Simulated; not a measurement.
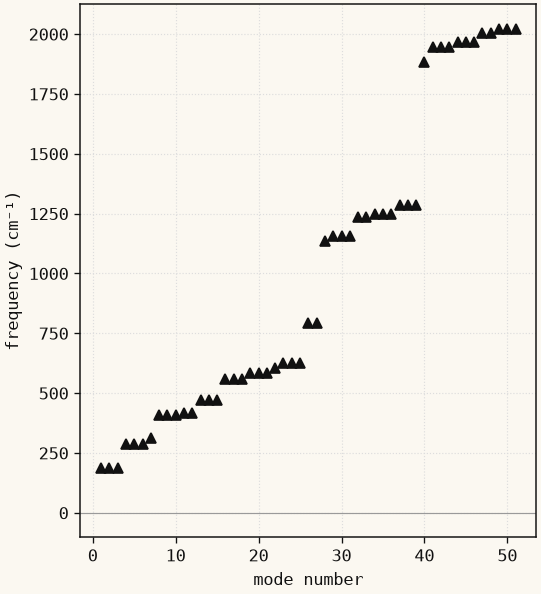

Zone-centre optical phonon frequencies (the three acoustic modes are left out) for BeH₂, space group I-43m (No. 217) (cell built by us, not taken from a database).

No frequency is imaginary, so the structure is stable to these displacements (zone-boundary modes weren't tested here). The highest mode lies at 2022.7 cm⁻¹ (without the field of polar modes).

Computed with an electronic-structure code: harmonic phonon frequencies at the zone centre with atoms at rest in the given cell, without the long-range term of polar modes, the three translations left out, imaginary frequencies are negative; plane waves with PAW datasets, Γ-centred k mesh. Level: PBE, no spin polarisation.

wave cutoff 420 eV; k mesh 6×6×6; occupations fixed; pressure 0 GPa; phonon method linear response.

Starting cell:
```xyz
18
Lattice="-3.5761 3.5761 3.5761 3.5761 -3.5761 3.5761 3.5761 3.5761 -3.5761" Properties=species:S:1:pos:R:3 pbc="T T T"
Be    3.5761    0.0000    1.7881
Be    1.7881    0.0000    3.5761
Be    3.5761    1.7881    0.0000
Be    0.0000    3.5761    1.7881
Be    1.7881    3.5761    0.0000
Be    0.0000    1.7881    3.5761
H     2.5408   -0.6396    2.5408
H     2.9365    1.0353    1.0353
H     1.0353    4.2157   -1.0353
H     4.2157   -1.0353    1.0353
H     1.0353   -1.0353    4.2157
H    -1.0353    4.2157    1.0353
H     1.0353    1.0353    2.9365
H     4.2157    1.0353   -1.0353
H     2.5408    2.5408   -0.6396
H     1.0353    2.9365    1.0353
H    -0.6396    2.5408    2.5408
H    -1.0353    1.0353    4.2157
```

Input file:
```
crystal:
  lattice:
    - [-3.5761293868, 3.5761293868, 3.5761293868]
    - [3.5761293868, -3.5761293868, 3.5761293868]
    - [3.5761293868, 3.5761293868, -3.5761293868]
  atoms:
    - { symbol: Be, position: [0.25, 0.75, 0.5] }
    - { symbol: Be, position: [0.5, 0.75, 0.25] }
    - { symbol: Be, position: [0.25, 0.5, 0.75] }
    - { symbol: Be, position: [0.75, 0.25, 0.5] }
    - { symbol: Be, position: [0.5, 0.25, 0.75] }
    - { symbol: Be, position: [0.75, 0.5, 0.25] }
    - { symbol: H, position: [0.2658204668, 0.7104959477, 0.2658204668] }
    - { symbol: H, position: [0.2895040523, 0.5553245191, 0.5553245191] }
    - { symbol: H, position: [0.4446754809, 0.0, 0.7341795332] }
    - { symbol: H, position: [0.0, 0.7341795332, 0.4446754809] }
    - { symbol: H, position: [0.4446754809, 0.7341795332, 0.0] }
    - { symbol: H, position: [0.7341795332, 0.0, 0.4446754809] }
    - { symbol: H, position: [0.5553245191, 0.5553245191, 0.2895040523] }
    - { symbol: H, position: [0.0, 0.4446754809, 0.7341795332] }
    - { symbol: H, position: [0.2658204668, 0.2658204668, 0.7104959477] }
    - { symbol: H, position: [0.5553245191, 0.2895040523, 0.5553245191] }
    - { symbol: H, position: [0.7104959477, 0.2658204668, 0.2658204668] }
    - { symbol: H, position: [0.7341795332, 0.4446754809, 0.0] }
basis:
  ecutwfc: 420
kpoints:
  mp_grid: { grid: [6, 6, 6] }
hamiltonian:
  xc: pbe
scf:
  occupations: { method: fixed }
output:
  eigenvalues: true
phonons:
  method: dfpt
  dielectric: true
  rigid_motions: translations
```

Command:
```bash
dft run input.yaml --threads 1 --pin off --max-ram 2560MiB --backend cpu --events-out ev --progress --plain --runs-dir out
```

Time and hardware: the PBE phonon run behind this took 6.4 min (wall time) on one thread of Arm Neoverse V1, with a peak memory of 1.9 GiB. The host was shared, and the program was a development build.
